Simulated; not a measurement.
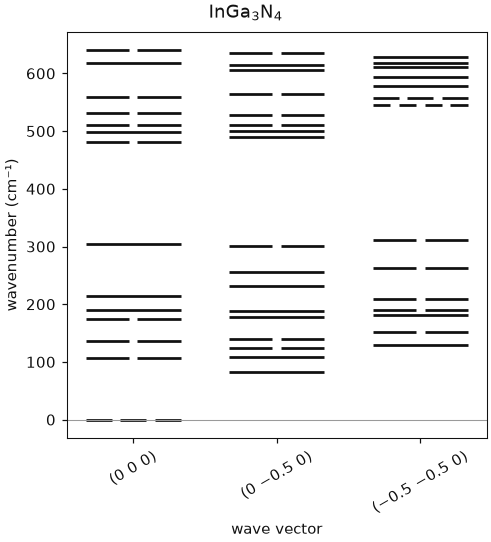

The plot gives the computed phonon frequencies at several wave vectors (in fractions of the reciprocal vectors of the given cell) for InGa₃N₄, space group P-4m2 (No. 115) (cell built by us, not taken from a database). Imaginary frequencies are drawn as negative.

Starting cell:
```yaml
crystal:
  lattice:
    - [3.29417, 0.00000, 0.00000]
    - [0.00000, 3.29417, 0.00000]
    - [0.00000, 0.00000, 9.39765]
  atoms:
    - { symbol: In, position: [0.00000, 0.00000, 0.00000] }
    - { symbol: Ga, position: [0.50000, 0.50000, 0.26405] }
    - { symbol: Ga, position: [0.00000, 0.00000, 0.50000] }
    - { symbol: Ga, position: [0.50000, 0.50000, 0.73595] }
    - { symbol: N, position: [0.50000, 0.00000, 0.14742] }
    - { symbol: N, position: [0.00000, 0.50000, 0.38215] }
    - { symbol: N, position: [0.50000, 0.00000, 0.61785] }
    - { symbol: N, position: [0.00000, 0.50000, 0.85258] }
```

Calculation: harmonic phonon frequencies at the irreducible points of a q mesh with atoms at rest in the given cell, q in fractions of the reciprocal cell vectors, no long-range term at q = 0, imaginary frequencies are negative, the first points where there are many; plane waves with PAW datasets. Level: PBE, no spin polarisation.

- wave cutoff: 420 eV
- k mesh: 8×8×4
- occupations: fixed
- pressure: 0 GPa
- phonon method: linear response
- q mesh: 2×2×1

### Are there unstable modes?

No frequency is imaginary, so the structure is stable to these displacements at the wave vectors computed.

### Where does the highest mode lie?

The highest mode among the wave vectors computed lies at 644.0 cm⁻¹, at (0 0 0) (at the zone centre itself the field of polar modes is left out).

Note: response not fully shown to be converged on the k mesh.

Timing: the PBE phonon run behind this took 6.7 min of wall time on 4 threads of Intel Xeon 6975P-C (Granite Rapids), with a peak memory of 2.9 GiB. Launch command: `dft run input.yaml --threads 4 --pin off --max-ram 8192MiB --backend cpu --events-out ev --progress --plain --runs-dir out`. The host was shared, and the program was a development build.
